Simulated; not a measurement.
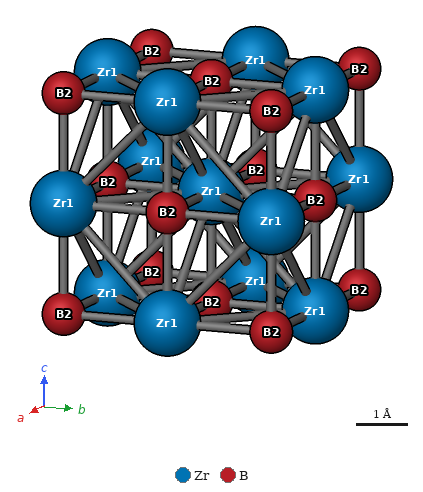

**Figure 1.** The structure (ball-and-stick view of the cell 4 times as large as that of the calculation, set on its symmetry axes, seen slightly off an axis; atoms are numbered from 1 in the order of the input).

# What a change does: single-point calculation on ZrB

System: ZrB (2 atoms in the cell).
Method of run 1: DFT with r2SCAN, PAW plane waves, no spin polarisation.

The structure is a generated one, with these elements put on the sites of a known structure type; it need not be a known phase. Text and figures count atoms from 1; the logs count them from 0 in places.

**Input, run 1**
```yaml
crystal:
  lattice:
    - [0.0, 2.238584, 2.238584]
    - [2.238584, 0.0, 2.238584]
    - [2.238584, 2.238584, 0.0]
  atoms:
    - { symbol: Zr, position: [0.5, 0.5, 0.5] }
    - { symbol: B, position: [0.0, 0.0, 0.0] }
  symmetry: { tolerance: 0.0003 }
kpoints:
  mp_grid: { grid: [7, 7, 7], shift: [0, 0, 0] }
magnetization:
  spin_polarized: false
scf:
  occupations: { method: tetrahedron }
hamiltonian:
  pseudopotentials: { kind: paw }
  xc: r2scan
basis:
  ecutwfc: 500
output:
  forces: true
  stress: true
  eigenvalues: true
```

Launched with:
```bash
dft run input.yaml --threads 1 --pin off --max-ram 2560MiB --backend cpu --events-out ev --progress --plain --runs-dir out
```

Hardware: 1 thread of Intel Xeon (Sapphire Rapids), 16 GiB of memory available, shared host.

**Output, shortened to warnings, some set-up lines, iterations and results (run 1)**
```
Warning: output.forces, output.stress, relax.cell or npt_langevin: where a Kohn–Sham band that disperses or a degenerate level is filled in part under the method tetrahedron, the forces or the stress that this run publishes need not agree with its energy (scf.occupations.method in the input reference, under Limitations); prefer a smearing scheme for the forces or the stress
Basis set: ecut = 500 eV, 537 PW (Γ), exchange–correlation on 96×96×96 points (64 copies of the dense FFT grid, shifted against one another)
Symmetry: 48 space group operations
k-points: 20 of 343
Initial density: superposition of atomic densities (neutral atoms: chi_scale 0, normalization atom), corrected by the library's trained network
[...]
SCF iter   1: F=—  HF=-4351.020484 eV  |F-HF|=—  |Δ(HF+E_count)|=         —  Δρ=7.39e-3  dr2=8.43e-3  dr2_τ=1.51e-1  ethr=1.77e-3  ⟨swp⟩=6.0  Hψ=1301  notcnv=0
SCF iter   2: F=—  HF=-4351.099208 eV  |F-HF|=—  |Δ(HF+E_count)|=   7.87e-2  Δρ=4.81e-3  dr2=3.34e-3  dr2_τ=1.62e-4  ethr=5.62e-5  ⟨swp⟩=2.6  Hψ=655  notcnv=0  defer=2
SCF iter   3: F=—  HF=-4351.101567 eV  |F-HF|=—  |Δ(HF+E_count)|=   2.36e-3  Δρ=2.33e-3  dr2=1.73e-3  dr2_τ=1.93e-4  ethr=2.23e-5  ⟨swp⟩=2.3  Hψ=486  notcnv=0  defer=2
SCF iter   4: F=—  HF=-4351.101212 eV  |F-HF|=—  |Δ(HF+E_count)|=   3.54e-4  Δρ=6.17e-4  dr2=8.95e-5  dr2_τ=5.55e-6  ethr=1.15e-5  ⟨swp⟩=2.0  Hψ=398  notcnv=0  defer=2
SCF iter   5: F=—  HF=-4351.101251 eV  |F-HF|=—  |Δ(HF+E_count)|=   3.87e-5  Δρ=2.38e-4  dr2=1.09e-5  dr2_τ=3.51e-7  ethr=5.97e-7  ⟨swp⟩=2.2  Hψ=382  notcnv=0  defer=2
SCF iter   6: F=—  HF=-4351.101258 eV  |F-HF|=—  |Δ(HF+E_count)|=   6.71e-6  Δρ=3.81e-5  dr2=2.65e-7  dr2_τ=1.46e-8  ethr=7.26e-8  ⟨swp⟩=2.0  Hψ=396  notcnv=0  defer=2
SCF iter   7: F=-4351.101258 eV  HF=-4351.101258 eV  |F-HF|=9.14e-9  |Δ(HF+E_count)|=   2.96e-8  Δρ=1.07e-5  dr2=2.00e-8  dr2_τ=6.54e-10  ethr=6.67e-10  ⟨swp⟩=4.2  Hψ=789  …
SCF 1 converged in 7 iterations: F = -4351.101258 eV  dr2 = 2.00e-8
SCF converged after 7 iterations
Stability not checked: this state was not tested for a lower state beside it, because cold or Methfessel-Paxton smearing, or corrected tetrahedra, fill the levels in a way that the test cannot read (fill_not_monotonic; see scf.lower_state_search)
Free energy (F): -4351.101258 eV
Harris-Foulkes:  -4351.101258 eV  (|F-HF|=9.14e-9)
Internal energy: -4351.101186 eV  (E = F + TS)
E sigma→0 (E₀):  -4351.101258 eV
Entropy (-TS):   -0.000071 eV (-0.036 meV/atom)
Fermi energy:    16.439575 eV
--- Per-component energies (eV) ---
  E_band       = -20.187621
  E_kinetic    = 396.476300
  E_local      = -504.098868  (includes V_loc(G=0)·N_el)
  E_nonlocal   = 93.078664
  E_hartree    = 162.238834
  E_xc         = -192.374080
  E_vxc        = -260.185660  (∫ρ·V_xc dr)
  E_paw        = -3051.994362  (= ΣΔE_a)
  E_vpaw       = -84.735444  (= ΣTr[D̂ρ^β])
  E_aug_tail   = 0.000008  (compensation charges beyond the density's cutoff)
  E_vtau       = 14.800392  (kinetic-family band-sum trace: ∫τ·v_τ [+ j·A + Jᵃ·Aᵃ] dr)
  E_ewald      = -1254.244499
  E_core_change = -0.183184  (= ΣΔE_core)
  E_smearing   = -0.000071  (= −TS)
  E_closure    = 0.000000  (closes the sum)
  Σ components = -4351.101258   (vs F -4351.101258, Δ=0.00e0)
--- Forces (eV/Å), atoms counted from 1 ---
  atom   1  Zr     0.00000000    -0.00000000    -0.00000000
  atom   2  B     -0.00000000     0.00000000     0.00000000
  max |Σ_I F_I| component: 4.07e-29 eV/Å
--- Stress (GPa, compression-positive) ---
       76.101761       0.000000      -0.000000
        0.000000      76.101761      -0.000000
        0.000000      -0.000000      76.101761
  P = ⅓ Tr σ = 76.1018 GPa (761.018 kbar)
```

For run 2 the input was changed thus:
```diff
+  eigensolver: { kind: davidson }
+  hubbard: { sites: [{ species: Zr, l: d, u_eff: 8.0 }], double_counting: amf }
+  write_density: true
+  write_potential: true
+  elf: true
+  volumetric_format: npy
```

Predict how the results change.

The total energies belong to different models, so their difference says nothing on which is more stable or more accurate. The pressure goes from 76.10 to 78.82 GPa. The number of SCF iterations is the same.

**Output, shortened to warnings, some set-up lines, iterations and results (run 2)**
```
Warning: output.forces, output.stress, relax.cell or npt_langevin: where a Kohn–Sham band that disperses or a degenerate level is filled in part under the method tetrahedron, the forces or the stress that this run publishes need not agree with its energy (scf.occupations.method in the input reference, under Limitations); prefer a smearing scheme for the forces or the stress
Basis set: ecut = 500 eV, 537 PW (Γ), exchange–correlation on 96×96×96 points (64 copies of the dense FFT grid, shifted against one another)
Symmetry: 48 space group operations
k-points: 20 of 343
Initial density: superposition of atomic densities (chi_scale 0.1, normalization cell, long waves kept (reshape's long-wave potential 0.00 eV rms))
[...]
SCF iter   1: F=—  HF=-4351.352903 eV  |F-HF|=—  |Δ(HF+E_count)|=         —  Δρ=6.84e-2  dr2=1.44e0  dr2_τ=2.06e-1  ethr=9.53e-3  ⟨swp⟩=2.0  Hψ=1297  notcnv=0
SCF iter   2: F=—  HF=-4351.282410 eV  |F-HF|=—  |Δ(HF+E_count)|=   7.05e-2  Δρ=3.71e-2  dr2=3.83e-1  dr2_τ=9.35e-3  ethr=9.53e-3  ⟨swp⟩=2.0  Hψ=561  notcnv=0
SCF iter   3: F=—  HF=-4351.317742 eV  |F-HF|=—  |Δ(HF+E_count)|=   3.53e-2  Δρ=7.44e-3  dr2=9.44e-3  dr2_τ=4.62e-4  ethr=6.23e-5  ⟨swp⟩=3.0  Hψ=1261  notcnv=0
SCF iter   4: F=—  HF=-4351.341967 eV  |F-HF|=—  |Δ(HF+E_count)|=   2.42e-2  Δρ=2.76e-3  dr2=7.87e-4  dr2_τ=9.61e-5  ethr=6.23e-5  ⟨swp⟩=3.0  Hψ=673  notcnv=0
SCF iter   5: F=—  HF=-4351.350226 eV  |F-HF|=—  |Δ(HF+E_count)|=   8.26e-3  Δρ=5.07e-4  dr2=5.04e-5  dr2_τ=1.76e-5  ethr=5.24e-6  ⟨swp⟩=3.0  Hψ=780  notcnv=0
SCF iter   6: F=—  HF=-4351.350259 eV  |F-HF|=—  |Δ(HF+E_count)|=   3.31e-5  Δρ=1.03e-4  dr2=1.64e-6  dr2_τ=1.56e-7  ethr=3.36e-7  ⟨swp⟩=3.0  Hψ=729  notcnv=0
SCF iter   7: F=-4351.350223 eV  HF=-4351.350223 eV  |F-HF|=3.13e-8  |Δ(HF+E_count)|=   3.55e-5  Δρ=1.61e-5  dr2=3.63e-8  dr2_τ=7.69e-9  ethr=1.09e-8  ⟨swp⟩=3.0  Hψ=789  …
SCF 1 converged in 7 iterations: F = -4351.350223 eV  dr2 = 3.63e-8
  Residual-converged pass: ⟨swp⟩=6.0  Hψ=1011  notcnv=0  max |occ|·‖R‖ = 9.0e-9 eV (tolerance 1.0e-8 eV)  dr2=3.65e-8  dr2_τ=7.77e-9  dr2_onsite=4.05e-8  max |Δocc| = 2.6e-10
SCF converged after 7 iterations
Stability not checked: this state was not tested for a lower state beside it, because cold or Methfessel-Paxton smearing, or corrected tetrahedra, fill the levels in a way that the test cannot read (fill_not_monotonic; see scf.lower_state_search)
Free energy (F): -4351.350223 eV
Harris-Foulkes:  -4351.350223 eV  (|F-HF|=3.13e-8)
Internal energy: -4351.349321 eV  (E = F + TS)
E sigma→0 (E₀):  -4351.350223 eV
Entropy (-TS):   -0.000902 eV (-0.451 meV/atom)
Fermi energy:    16.461362 eV
--- Per-component energies (eV) ---
  E_band       = -19.620953
  E_kinetic    = 398.091599
  E_local      = -506.455627  (includes V_loc(G=0)·N_el)
  E_nonlocal   = 93.115581
  E_hartree    = 163.618428
  E_xc         = -192.603676
  E_vxc        = -260.395442  (∫ρ·V_xc dr)
  E_hubbard    = -0.482670  (on-site DFT+U / exact-exchange correction)
  E_vhub       = -0.965074  (the Hubbard potential's part of the band-sum identity)
  E_paw        = -3052.205282  (= ΣΔE_a)
  E_vpaw       = -85.002221  (= ΣTr[D̂ρ^β])
  E_aug_tail   = 0.000008  (compensation charges beyond the density's cutoff)
  E_vtau       = 14.757060  (kinetic-family band-sum trace: ∫τ·v_τ [+ j·A + Jᵃ·Aᵃ] dr)
  E_ewald      = -1254.244499
  E_core_change = -0.183184  (= ΣΔE_core)
  E_smearing   = -0.000902  (= −TS)
  E_closure    = 0.000000  (closes the sum)
  Σ components = -4351.350223   (vs F -4351.350223, Δ=0.00e0)
DFT+U double counting: amf (around mean field; hamiltonian.hubbard.double_counting)
--- Forces (eV/Å), atoms counted from 1 ---
  atom   1  Zr     0.00000000    -0.00000000    -0.00000000
  atom   2  B     -0.00000000     0.00000000    -0.00000000
  max |Σ_I F_I| component: 3.15e-29 eV/Å
--- Stress (GPa, compression-positive) ---
       78.824361      -0.000000      -0.000000
        0.000000      78.824361       0.000000
       -0.000000      -0.000000      78.824361
  P = ⅓ Tr σ = 78.8244 GPa (788.244 kbar)
Occupation matrices written to [file]
```

**The two runs side by side**

| quantity | run 1 | run 2 |
| --- | --- | --- |
| outcome | converged | converged |
| free energy per atom (eV) | −2175.5506 | −2175.6751 |
| pressure (GPa) | 76.10 | 78.82 |
| largest force (eV/Å) | 0.000 | 0.000 |
| SCF iterations | 7 | 7 |
| irreducible k-points | 20 | 20 |
| plane waves at Γ | 537 | 537 |
| wall time (shared host) | 1.4 s | 2.5 s |

For both runs: Warnings: forces and stress from tetrahedron occupations may miss the slope of the energy. For run 1: The cell is under a pressure of 76 GPa at this level, so it is not at its volume of zero pressure. For run 2: The cell is under a pressure of 79 GPa at this level, so it is not at its volume of zero pressure.
